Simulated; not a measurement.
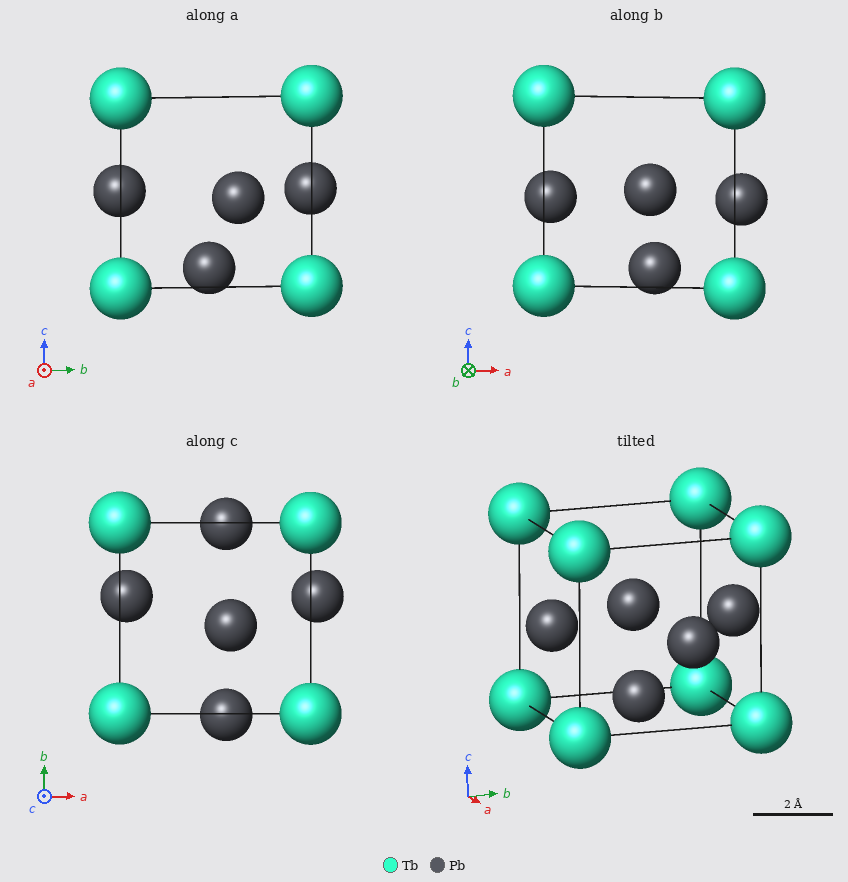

The image is a spheres-only drawing of a crystal, viewed along the a axis, along the b axis, along the c axis and slightly off an axis. Thin lines show the unit cell, with boundary atoms drawn in all their periodic places.

Lattice parameters: a = 4.873 Å, b = 4.874 Å, c = 4.851 Å, α = 89.22°, β = 90.79°, γ = 90.08°. Put a along x and b in the xy plane.

**Transcribe the picture into a POSCAR file, with free fractional coordinates to two decimals.**

```
Tb Pb
1.0
     4.873    0.000    0.000
    -0.007    4.874    0.000
    -0.067    0.066    4.851
Tb Pb
1 3
Direct
  0.00 0.00 0.00
  0.04 0.62 0.47
  0.56 0.99 0.51
  0.58 0.46 0.10
```

Shown is a known structure type with the cell strained and the atoms shaken on purpose, as it stood before any relaxation. It went into a calculation with the program.

At this level of theory the cell isn't at rest (compressed, at 7 GPa), so its distances can differ from those at equilibrium, the more so the softer the solid.

Cost: the run behind this (4 atoms in its input) took 8.6 min of wall time on 2 threads (processor not recorded). The program was a development build.
